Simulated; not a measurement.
## Single-point calculation of GdMg$_{2}$ (part 2 of 2)

GdMg$_{2}$ (Fd-3m, 6 atoms in the cell); DFT PBEsol, scalar-relativistic, plane waves, PAW, spin-polarised; cutoff 420 eV, 4×4×4 k-mesh, Gaussian smearing of 0.1 eV, collinear spins. The structure was built on a prototype by a generator; it need not be a known phase.

Geometry of the input (Å; fractional positions):
```
0.0000  4.3017  4.3017
4.3017  0.0000  4.3017
4.3017  4.3017  0.0000
Gd 0.7500  0.7500  0.7500
Gd 0.5000  0.5000  0.5000
Mg 0.1250  0.1250  0.1250
Mg 0.6250  0.1250  0.1250
Mg 0.1250  0.6250  0.1250
Mg 0.1250  0.1250  0.6250
```

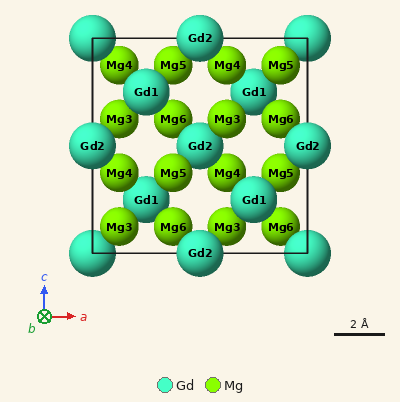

**Figure 1.** The structure (spheres-only view of the cell 4 times as large as that of the calculation, set on its symmetry axes, along the b axis; atoms are numbered from 1 in the order of the input). An atom can appear more than once, as a periodic image.

```
SCF converged after 21 iterations
Magnetization: 15.4232 μB (45.7116 up, 30.2884 down)
Absolute magnetization: 15.4885 μB (∫|ρ↑−ρ↓|, with the PAW one-centre terms)
Spin contamination: 0.0535 ħ² per cell (⟨S²⟩ above its minimum at these occupations)
Per-site moments (μB) at R_I (Å): [(7.284962924680166, 1.471312782699741), (7.284962924680168, 1.4713127826997414), (0.022134096257053894, 1.2547397570190055), (0.022134096257053877, 1.2547397570190055), (0.022134096257055022, 1.2547397570190055), (0.02213409625705421, 1.2547397570190055)]
Free energy (F): -26104.571839 eV
Harris-Foulkes:  -26104.571839 eV  (|F-HF|=4.33e-10)
Internal energy: -26104.514998 eV  (E = F + TS)
E sigma→0 (E₀):  -26104.543418 eV
Entropy (-TS):   -0.056840 eV (-9.473 meV/atom)
Fermi energy:    8.118760 eV
--- Per-component energies (eV) ---
  E_band       = -1522.356909
  E_kinetic    = 1100.254924
  E_local      = -10844.134445  (includes V_loc(G=0)·N_el)
  E_nonlocal   = 974.660883
  E_hartree    = 4106.848129
  E_xc         = -572.541319
  E_vxc        = -646.416083  (∫ρ·V_xc dr)
  E_paw        = -13820.564956  (= ΣΔE_a)
  E_vpaw       = -320.415735  (= ΣTr[D̂ρ^β])
  E_aug_tail   = -0.000006  (compensation charges beyond the density's cutoff)
  E_ewald      = -7050.596000
  E_core_change = 1.557791  (= ΣΔE_core)
  E_smearing   = -0.056840  (= −TS)
  E_closure    = -0.000000  (closes the sum)
  Σ components = -26104.571839   (vs F -26104.571839, Δ=0.00e0)
--- Forces (eV/Å), atoms counted from 1 ---
  atom   1  Gd     0.00000000    -0.00000000     0.00000000
  atom   2  Gd     0.00000000     0.00000000     0.00000000
  atom   3  Mg     0.00000000    -0.00000000     0.00000000
  atom   4  Mg     0.00000000     0.00000000     0.00000000
  atom   5  Mg     0.00000000    -0.00000000    -0.00000000
  atom   6  Mg     0.00000000    -0.00000000     0.00000000
  max |Σ_I F_I| component: 4.05e-18 eV/Å
--- Stress (GPa, compression-positive) ---
       -1.273045       0.000000      -0.000000
        0.000000      -1.273045       0.000000
       -0.000000       0.000000      -1.273045
  P = ⅓ Tr σ = -1.2730 GPa (-12.730 kbar)
--- Band table (eV; the first three rows and the last of 16) ---
  k-point 0 ↑: bands = ["-67.0185", "-67.0145", "-67.0145", "-67.0145", "-37.2215", "-37.1947", "-34.0139", "-33.9783", "-33.9783", "-33.9783", "-33.9527", "-33.9527", "-33.9453", "-33.9453", "-33.9453", "-33.9368", "-33.9368", "-33.9368", "-14.6922", "-14.6922", "-14.6922", "-14.5511", "-14.5511", "-14.5511", "1.9170", "3.2981", "3.3265", "3.3265", "3.3265", "3.3362", "3.3362", "3.3362", "3.3564", "3.3564", "3.3564", "3.3596", "3.3835", "3.3835", "3.3835", "7.1186", "7.1186", "7.1513", "7.1654", "7.1654", "7.1654", "7.2137", "7.2137", "7.2137", "9.0607", "10.9189", "10.9189", "10.9189", "11.1671", "11.1671"]
  k-point 1 ↑: bands = ["-67.0181", "-67.0150", "-67.0145", "-67.0145", "-37.2187", "-37.1975", "-34.0097", "-33.9800", "-33.9772", "-33.9772", "-33.9517", "-33.9517", "-33.9478", "-33.9455", "-33.9455", "-33.9386", "-33.9386", "-33.9368", "-14.6998", "-14.6998", "-14.6902", "-14.5549", "-14.5434", "-14.5434", "2.3485", "3.3031", "3.3225", "3.3252", "3.3252", "3.3368", "3.3437", "3.3437", "3.3529", "3.3537", "3.3537", "3.3606", "3.3774", "3.3774", "3.3831", "5.3203", "6.5115", "6.5115", "6.7503", "7.4362", "7.4362", "7.8834", "7.8834", "8.3727", "9.9675", "10.4299", "10.6994", "10.6994", "11.1685", "11.1685"]
  k-point 2 ↑: bands = ["-67.0175", "-67.0155", "-67.0145", "-67.0145", "-37.2149", "-37.2014", "-34.0043", "-33.9829", "-33.9761", "-33.9761", "-33.9503", "-33.9500", "-33.9500", "-33.9461", "-33.9461", "-33.9408", "-33.9408", "-33.9368", "-14.7068", "-14.7068", "-14.6886", "-14.5582", "-14.5365", "-14.5365", "3.2802", "3.3031", "3.3302", "3.3302", "3.3374", "3.3380", "3.3380", "3.3407", "3.3597", "3.3635", "3.3635", "3.3655", "3.3655", "3.3826", "3.4214", "3.7663", "6.2818", "6.2818", "6.8580", "7.6279", "7.7764", "7.7764", "8.1594", "8.1594", "10.0037", "10.0037", "11.0067", "11.3265", "11.4116", "11.4116"]
  k-point 7 ↓: bands = ["-67.0136", "-67.0136", "-67.0116", "-67.0116", "-34.0610", "-34.0610", "-33.9946", "-33.9946", "-33.9742", "-33.9742", "-33.9444", "-33.9444", "-33.9417", "-33.9417", "-33.9374", "-33.9374", "-33.9345", "-33.9345", "-12.3755", "-12.3755", "-12.2541", "-12.2541", "-12.1302", "-12.1302", "4.2124", "4.2124", "5.6739", "5.6739", "7.8429", "7.8429", "8.3187", "8.3187", "8.4354", "8.4354", "8.4533", "8.4533", "8.5115", "8.5115", "8.5216", "8.5216", "8.5517", "8.5517", "8.6503", "8.6503", "8.8801", "8.8801", "9.5707", "9.5707", "10.2366", "10.2366", "11.0410", "11.0410", "12.9665", "12.9665"]
--- Löwdin populations: 6 sites ---
  site symbol       q [e]    m [muB]
     0     Gd     18.7759     7.6352
     1     Gd     18.7759     7.6352
     2     Mg      9.1859    -0.0150
     3     Mg      9.1859    -0.0150
     4     Mg      9.1859    -0.0150
     5     Mg      9.1859    -0.0150
  spilling = 0.022427 (of n_electrons = 76.000000)
--- Occupation matrices: 2 shells (Löwdin-built; ε = 2.00e-2, provisional) ---
  Gd0 f_4F: site group Td (-43m)
  Gd0 f_4F up     Tr n = 6.9972  λ = 0.999 1.000 1.000 1.000 1.000 1.000 1.000  [7× z3 0.14 (T1 0.43) T1(0.43)]
  Gd0 f_4F dn     Tr n = 0.1266  λ = 0.005 0.010 0.010 0.010 0.031 0.031 0.031  [4× z3 0.25 (T2 0.75) T2(0.75) | 3× z(x2-y2) 0.33 (T1 1.00) T1(1.00)]
  Gd1 f_4F: site group Td (-43m)
  Gd1 f_4F up     Tr n = 6.9972  λ = 0.999 1.000 1.000 1.000 1.000 1.000 1.000  [7× z3 0.14 (T1 0.43) T1(0.43)]
  Gd1 f_4F dn     Tr n = 0.1266  λ = 0.005 0.010 0.010 0.010 0.031 0.031 0.031  [4× z3 0.25 (T2 0.75) T2(0.75) | 3× z(x2-y2) 0.33 (T1 1.00) T1(1.00)]
  Tr n, λ and their labels are of the run-group-symmetrised matrices; stabiliser: 48 of 96 elements of G0×{1,Θ} (closed), max defect 4.2e-15 at τ = 4.2e-3
```

### File populations.tsv
```
# site	symbol	l	j	q_up	q_dn
# orbitals = lowdin
# n_electrons = 76.000000
# spilling = 0.022427
# projection_atom_Gd: [Kr 4d10] 4f7 5s2 5p6 5d1 6s2
0	Gd	0_5S	-	0.992127	0.992943
0	Gd	0_6S	-	0.573709	0.534255
0	Gd	1_5P	-	2.995064	2.988648
0	Gd	2_5D	-	1.647437	0.927919
0	Gd	3_4F	-	6.997187	0.126608
1	Gd	0_5S	-	0.992127	0.992943
1	Gd	0_6S	-	0.573709	0.534255
1	Gd	1_5P	-	2.995064	2.988648
1	Gd	2_5D	-	1.647437	0.927919
1	Gd	3_4F	-	6.997187	0.126608
2	Mg	0_2S	-	0.998441	0.998319
2	Mg	0_3S	-	0.587093	0.602209
2	Mg	1_2P	-	2.999948	2.999924
3	Mg	0_2S	-	0.998441	0.998319
3	Mg	0_3S	-	0.587093	0.602209
3	Mg	1_2P	-	2.999948	2.999924
4	Mg	0_2S	-	0.998441	0.998319
4	Mg	0_3S	-	0.587093	0.602209
4	Mg	1_2P	-	2.999948	2.999924
5	Mg	0_2S	-	0.998441	0.998319
5	Mg	0_3S	-	0.587093	0.602209
5	Mg	1_2P	-	2.999948	2.999924
```

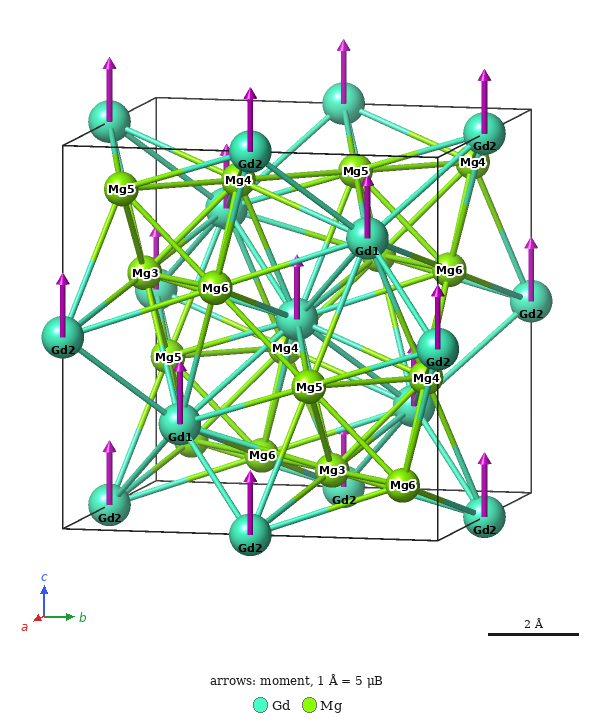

**Figure 2.** Magnetic moments of the sites as pink arrows (ball-and-stick view of the cell 4 times as large as that of the calculation, set on its symmetry axes, seen slightly off an axis; atoms are numbered from 1 in the order of the input); small moments hardly show. The run is collinear, so the axis drawn is arbitrary. Site moments: Gd1, Gd2 (7.28 μB). They are counted near the atoms and needn't add up to the moment of the cell.

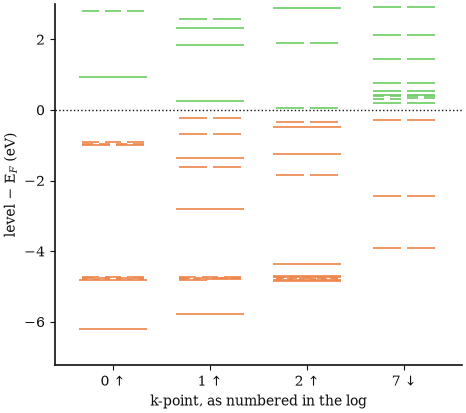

**Figure 3.** Kohn–Sham levels near the Fermi level (dotted) at the few k-points that the log prints; levels within 0.02 eV of each other stand side by side. The system is metallic on the full mesh.

The PBEsol single point behind this (6 atoms in its input) took 3.2 s of wall time on 8 threads of Arm Neoverse V1, with a peak memory of 0.63 GiB. Command: `dft run input.yaml --threads 8 --pin off --max-ram 14336MiB --backend cpu --events-out ev --progress --plain --runs-dir out`. The host was shared with other jobs. The program was a development build.
